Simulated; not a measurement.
# Two runs on Rh

System: Rh (Pm-3m, 3 atoms in the cell).
Method of run 1: DFT PBE, scalar-relativistic, plane waves, PAW, no spin polarisation.

The structure was made by a generator, so it may or may not be a known phase. Text and figures count atoms from 1; the logs count them from 0 in places.

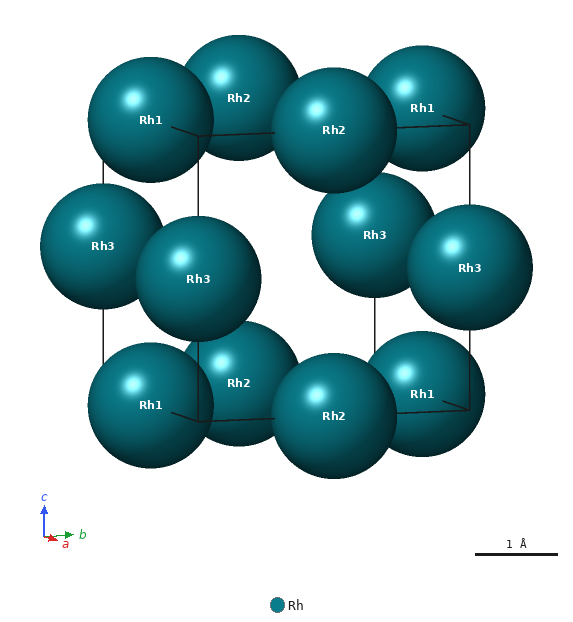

Fig. 1: The input geometry (spheres-only view of the cell of the calculation, seen slightly off an axis; atoms are numbered from 1 in the order of the input). An atom can appear more than once, as a periodic image.

The input, run 1:
```yaml
crystal:
  lattice:
    - [3.53937521, 0.0, 0.0]
    - [0.0, 3.53937521, 0.0]
    - [0.0, 0.0, 3.53937521]
  atoms:
    - { symbol: Rh, position: [0.5, 0.0, 0.0] }
    - { symbol: Rh, position: [0.0, 0.5, 0.0] }
    - { symbol: Rh, position: [0.0, 0.0, 0.5] }
basis:
  ecutwfc: 420
kpoints:
  mp_grid: { grid: [6, 6, 6] }
hamiltonian:
  xc: pbe
scf:
  occupations: { method: gaussian, width: 0.1 }
  lower_state_search: "off"
output:
  forces: true
  stress: true
  eigenvalues: true
```

Command:
```bash
dft run input.yaml --threads 1 --pin off --max-ram 2560MiB --backend cpu --events-out ev --progress --plain --runs-dir out
```

Hardware: 1 thread of Intel Xeon @ 2.70GHz, 189 GiB of memory available, shared host.

Output, shortened to warnings, some set-up lines, iterations and results (run 1):
```
Basis set: ecut = 420 eV, 847 PW (Γ), exchange–correlation on 48×48×48 points (8 copies of the dense FFT grid, shifted against one another)
Symmetry: 48 space group operations
k-points: 20 of 216
Initial density: superposition of atomic densities (neutral atoms: chi_scale 0, normalization atom), corrected by the library's trained network
[...]
SCF iter   1: F=—  HF=-19206.128001 eV  |F-HF|=—  |Δ(HF+E_count)|=         —  Δρ=2.06e-2  dr2=3.94e-2  ethr=1.77e-3  ⟨swp⟩=5.6  Hψ=2333  notcnv=0
SCF iter   2: F=—  HF=-19206.134983 eV  |F-HF|=—  |Δ(HF+E_count)|=   6.98e-3  Δρ=1.99e-2  dr2=5.22e-2  ethr=7.73e-5  ⟨swp⟩=2.2  Hψ=1219  notcnv=0
SCF iter   3: F=—  HF=-19206.123222 eV  |F-HF|=—  |Δ(HF+E_count)|=   1.18e-2  Δρ=2.75e-3  dr2=1.03e-3  ethr=7.73e-5  ⟨swp⟩=2.6  Hψ=1054  notcnv=0
SCF iter   4: F=—  HF=-19206.123024 eV  |F-HF|=—  |Δ(HF+E_count)|=   1.98e-4  Δρ=2.96e-4  dr2=1.13e-5  ethr=2.03e-6  ⟨swp⟩=2.0  Hψ=976  notcnv=0
SCF iter   5: F=—  HF=-19206.122911 eV  |F-HF|=—  |Δ(HF+E_count)|=   1.13e-4  Δρ=2.19e-5  dr2=1.37e-7  ethr=2.22e-8  ⟨swp⟩=2.4  Hψ=917  notcnv=0
SCF iter   6: F=-19206.122910 eV  HF=-19206.122910 eV  |F-HF|=1.37e-9  |Δ(HF+E_count)|=   2.72e-8  Δρ=9.78e-6  dr2=1.04e-8  ethr=1.96e-10  ⟨swp⟩=6.9  Hψ=2498  notcnv=0
SCF 1 converged in 6 iterations: F = -19206.122910 eV  dr2 = 1.04e-8
SCF converged after 6 iterations
Free energy (F): -19206.122910 eV
Harris-Foulkes:  -19206.122910 eV  (|F-HF|=1.37e-9)
Internal energy: -19206.079547 eV  (E = F + TS)
E sigma→0 (E₀):  -19206.101229 eV
Entropy (-TS):   -0.043363 eV (-14.454 meV/atom)
Fermi energy:    20.358527 eV
--- Per-component energies (eV) ---
  E_band       = -354.266777
  E_kinetic    = 1730.458022
  E_local      = -5534.779022  (includes V_loc(G=0)·N_el)
  E_nonlocal   = 1070.462586
  E_hartree    = 2017.777589
  E_xc         = -667.438911
  E_vxc        = -838.071230  (∫ρ·V_xc dr)
  E_paw        = -10763.803854  (= ΣΔE_a)
  E_vpaw       = -817.897564  (= ΣTr[D̂ρ^β])
  E_aug_tail   = 0.002727  (compensation charges beyond the density's cutoff)
  E_ewald      = -7058.758685
  E_smearing   = -0.043363  (= −TS)
  E_closure    = 0.000000  (closes the sum)
  Σ components = -19206.122910   (vs F -19206.122910, Δ=0.00e0)
--- Forces (eV/Å), atoms counted from 1 ---
  atom   1  Rh     0.00000000    -0.00000000     0.00000000
  atom   2  Rh     0.00000000     0.00000000     0.00000000
  atom   3  Rh     0.00000000     0.00000000     0.00000000
  max |Σ_I F_I| component: 9.26e-29 eV/Å
--- Stress (GPa, compression-positive) ---
       31.473412       0.000000      -0.000000
        0.000000      31.473412       0.000000
        0.000000       0.000000      31.473412
  P = ⅓ Tr σ = 31.4734 GPa (314.734 kbar)
```

For run 2 the input was changed thus:
```diff
-    - [3.53937521, 0.0, 0.0]
-    - [0.0, 3.53937521, 0.0]
-    - [0.0, 0.0, 3.53937521]
+    - [3.6888579851, 0.0, 0.0]
+    - [0.0, 3.6888579851, 0.0]
+    - [0.0, 0.0, 3.6888579851]
-    - { symbol: Rh, position: [0.5, 0.0, 0.0] }
-    - { symbol: Rh, position: [0.0, 0.5, 0.0] }
-    - { symbol: Rh, position: [0.0, 0.0, 0.5] }
+    - { symbol: Rh, position: [0.5, 0.0, 0.0], spin: 1.0 }
+    - { symbol: Rh, position: [0.0, 0.5, 0.0], spin: 1.0 }
+    - { symbol: Rh, position: [0.0, 0.0, 0.5], spin: 1.0 }
+  populations: true
+magnetization:
+  spin_polarized: true
```

What does this change do to the results?

With the same functional and potentials, run 2 lies 173.7 meV per atom lower. The pressure goes from 31.47 to 0.30 GPa. The volume per atom goes from 14.78 to 16.73 Å³. With spin allowed, the absolute moment of the cell comes to 1.03 μB. The SCF takes 15 iterations against 6. The plane waves at Γ go from 847 to 949. The two runs start from different initial densities, which also moves the count.

Output, shortened to warnings, some set-up lines, iterations and results (run 2):
```
Basis set: ecut = 420 eV, 949 PW (Γ), exchange–correlation on 50×50×50 points (8 copies of the dense FFT grid, shifted against one another)
Symmetry: 48 space group operations
k-points: 20 of 216
Initial density: superposition of atomic densities (chi_scale 0.1, normalization cell)
[...]
SCF iter   1: F=—  HF=-19207.441187 eV  |F-HF|=—  |Δ(HF+E_count)|=         —  Δρ=7.18e-2 (↑7.18e-2 ↓2.77e-2)  dr2=3.58e0  dr2_m=4.50e-1  M=1.781 μB ∫|m|=1.796 μB  β_m=0.30  …
SCF iter   2: F=—  HF=-19206.880527 eV  |F-HF|=—  |Δ(HF+E_count)|=   5.61e-1  Δρ=4.85e-2 (↑4.85e-2 ↓1.96e-2)  dr2=1.30e0  dr2_m=2.74e-1  M=1.628 μB ∫|m|=1.654 μB  β_m=0.30  …
SCF iter   3: F=—  HF=-19206.566455 eV  |F-HF|=—  |Δ(HF+E_count)|=   3.14e-1  Δρ=2.19e-2 (↑1.85e-2 ↓2.19e-2)  dr2=4.25e-2  dr2_m=1.57e-1  M=1.536 μB ∫|m|=1.565 μB  β_m=0.30  …
SCF iter   4: F=—  HF=-19206.604520 eV  |F-HF|=—  |Δ(HF+E_count)|=   3.81e-2  Δρ=1.53e-2 (↑1.45e-2 ↓1.53e-2)  dr2=5.34e-3  dr2_m=9.93e-2  M=1.452 μB ∫|m|=1.483 μB  β_m=0.30  …
SCF iter   5: F=—  HF=-19206.618492 eV  |F-HF|=—  |Δ(HF+E_count)|=   1.40e-2  Δρ=1.18e-2 (↑1.16e-2 ↓1.18e-2)  dr2=4.20e-4  dr2_m=6.27e-2  M=1.388 μB ∫|m|=1.420 μB  β_m=0.30  …
[... 6 lines ...]
SCF iter  12: F=—  HF=-19206.644061 eV  |F-HF|=—  |Δ(HF+E_count)|=   3.11e-5  Δρ=1.15e-4 (↑1.15e-4 ↓9.68e-5)  dr2=1.82e-6  dr2_m=4.18e-6  M=1.020 μB ∫|m|=1.040 μB  β_m=0.96  …
SCF iter  13: F=—  HF=-19206.644064 eV  |F-HF|=—  |Δ(HF+E_count)|=   3.16e-6  Δρ=2.09e-5 (↑2.09e-5 ↓1.19e-5)  dr2=1.57e-7  dr2_m=7.97e-8  M=1.015 μB ∫|m|=1.034 μB  β_m=0.98  …
SCF iter  14: F=-19206.644064 eV  HF=-19206.644064 eV  |F-HF|=5.60e-9  |Δ(HF+E_count)|=   5.94e-8  Δρ=9.71e-6 (↑9.38e-6 ↓9.71e-6)  dr2=4.28e-8  dr2_m=1.72e-8  M=1.015 μB …
SCF iter  15: F=-19206.644064 eV  HF=-19206.644064 eV  |F-HF|=3.93e-10  |Δ(HF+E_count)|=   1.47e-8  Δρ=1.73e-6 (↑1.73e-6 ↓1.71e-6)  dr2=1.16e-8  dr2_m=1.23e-10  M=1.015 μB …
SCF 1 converged in 15 iterations: F = -19206.644064 eV  dr2 = 1.16e-8
SCF converged after 15 iterations
Magnetization: 1.0152 μB (26.0076 up, 24.9924 down)
Absolute magnetization: 1.0347 μB (∫|ρ↑−ρ↓|, with the PAW one-centre terms)
Spin contamination: 0.0055 ħ² per cell (⟨S²⟩ above its minimum at these occupations)
Per-site moments (μB) at R_I (Å): [(0.3259134222847519, 1.075971804640571), (0.325913422284752, 1.075971804640571), (0.3259134222847521, 1.075971804640571)]
Free energy (F): -19206.644064 eV
Harris-Foulkes:  -19206.644064 eV  (|F-HF|=3.93e-10)
Internal energy: -19206.619425 eV  (E = F + TS)
E sigma→0 (E₀):  -19206.631744 eV
Entropy (-TS):   -0.024639 eV (-8.213 meV/atom)
Fermi energy:    17.228143 eV
--- Per-component energies (eV) ---
  E_band       = -492.272820
  E_kinetic    = 1717.951404
  E_local      = -5959.732806  (includes V_loc(G=0)·N_el)
  E_nonlocal   = 1069.254039
  E_hartree    = 2164.297747
  E_xc         = -662.836048
  E_vxc        = -831.738474  (∫ρ·V_xc dr)
  E_paw        = -10762.838302  (= ΣΔE_a)
  E_vpaw       = -816.612099  (= ΣTr[D̂ρ^β])
  E_aug_tail   = 0.002712  (compensation charges beyond the density's cutoff)
  E_ewald      = -6772.718170
  E_smearing   = -0.024639  (= −TS)
  E_closure    = 0.000000  (closes the sum)
  Σ components = -19206.644064   (vs F -19206.644064, Δ=0.00e0)
--- Forces (eV/Å), atoms counted from 1 ---
  atom   1  Rh     0.00000000    -0.00000000     0.00000000
  atom   2  Rh     0.00000000     0.00000000    -0.00000000
  atom   3  Rh     0.00000000     0.00000000     0.00000000
  max |Σ_I F_I| component: 7.97e-29 eV/Å
--- Stress (GPa, compression-positive) ---
        0.302262       0.000000      -0.000000
        0.000000       0.302262       0.000000
       -0.000000       0.000000       0.302262
  P = ⅓ Tr σ = 0.3023 GPa (3.023 kbar)
--- Löwdin populations: 3 sites ---
  site symbol       q [e]    m [muB]
     0     Rh     16.9322     0.3413
     1     Rh     16.9322     0.3413
     2     Rh     16.9322     0.3413
  spilling = 0.003987 (of n_electrons = 51.000000)
```

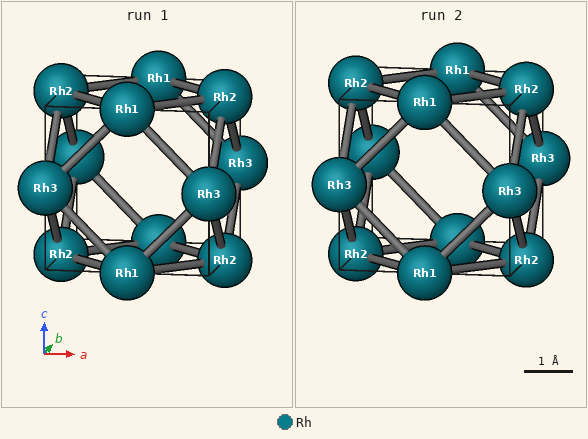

Fig. 2: The two input geometries at one scale (ball-and-stick view of the cell of the calculation, seen slightly off an axis). No atom moves by more than 0.005 Å relative to the cell. Cell: a = b = c 3.539 → 3.689 Å (+4.2 %). Volume +13.2 %. Among the contacts that change: Rh1–Rh2 2.503 → 2.608 Å.

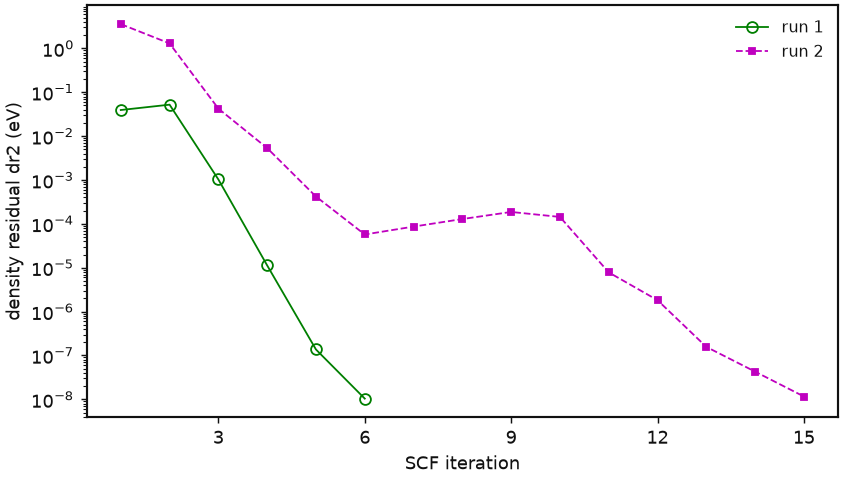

Fig. 3: Convergence of the two runs: density residual dr2 against the SCF iteration. Run 1 takes 6 iterations in all, and run 2 takes 15.

The two runs side by side:

| quantity | run 1 | run 2 |
| --- | --- | --- |
| outcome | converged | converged |
| free energy per atom (eV) | −6402.0410 | −6402.2147 |
| energy per atom, smearing taken to zero (eV) | −6402.0337 | −6402.2106 |
| gap on the mesh (eV) | 0.00 | 0.00 |
| pressure (GPa) | 31.47 | 0.30 |
| volume per atom (Å³) | 14.78 | 16.73 |
| largest force (eV/Å) | 0.000 | 0.000 |
| SCF iterations | 6 | 15 |
| irreducible k-points | 20 | 20 |
| plane waves at Γ | 847 | 949 |
| net moment of the cell (μB) | – | 1.02 |
| absolute moment of the cell (μB) | – | 1.03 |
| wall time (shared host) | 1.9 s | 5.7 s |

For run 1: The cell is under a pressure of 31 GPa at this level, so it is not at its volume of zero pressure.
